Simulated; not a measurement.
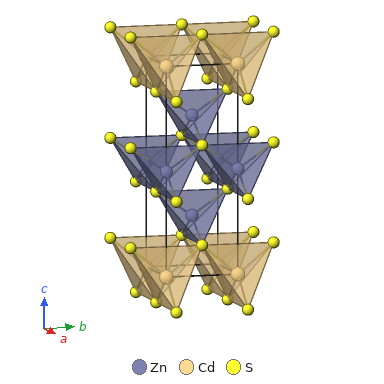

System: Zn₃CdS₄, space group P-4m2 (No. 115) (cell built by us, not taken from a database). The picture shows the cell.

The given structure:
```
CELL_PARAMETERS angstrom
3.91762 0.00000 0.00000
0.00000 3.91762 0.00000
0.00000 0.00000 11.21392
ATOMIC_POSITIONS crystal
Zn 0.50000 0.50000 0.26223
Zn 0.00000 0.00000 0.50000
Zn 0.50000 0.50000 0.73777
Cd 0.00000 0.00000 0.00000
S 0.50000 0.00000 0.38115
S 0.00000 0.50000 0.61885
S 0.50000 0.00000 0.85583
S 0.00000 0.50000 0.14417
```

Computed with an electronic-structure code: proper piezoelectric stress tensor of an insulator from Berry phases at small strains, Voigt columns xx yy zz yz xz xy, Cartesian axes of the cell vectors; plane waves with PAW datasets, Γ-centred k mesh. Level: PBE, no spin polarisation.

wave cutoff 420 eV; k mesh 8×8×4; occupations fixed; pressure 0 GPa; ions relaxed; strain amplitude 0.002.

What does the calculation give for the piezoelectric tensor e in Voigt notation?

The largest components, equal in size at 0.105 C/m², are e15 and e24. Four components exceed 1 % of the largest: e15 = −0.105, e24 = 0.105, e31 = −0.064, e32 = 0.064 C/m².

```tsv
	xx	yy	zz	yz	xz	xy
x	0.000	0.000	0.000	0.000	-0.105	0.000
y	0.000	0.000	0.000	0.105	0.000	0.000
z	-0.064	0.064	0.000	0.000	0.000	0.000
```

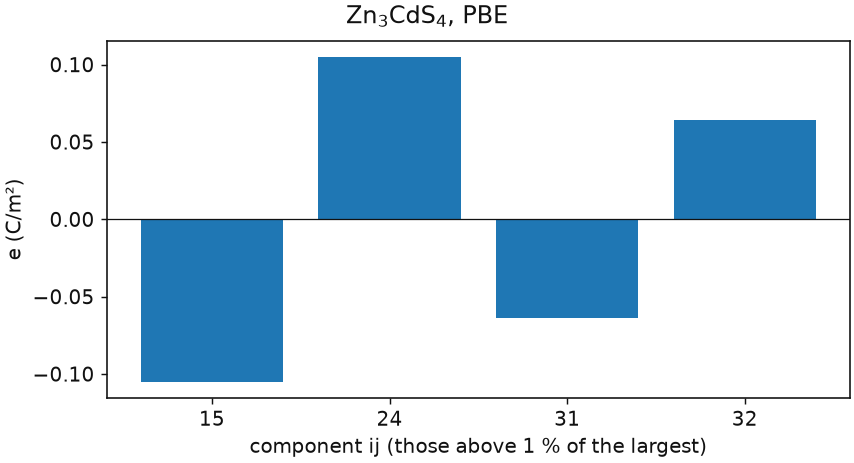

The PBE elastic-constant run behind this (8 atoms in its input) needed 13 min on 4 threads of Arm Neoverse V2, with a peak memory of 1.2 GiB. Launch command: `dft run input.yaml --threads 4 --pin off --max-ram 8192MiB --backend cpu --events-out ev --progress --plain --runs-dir out`. The host was shared, and the program was a development build.
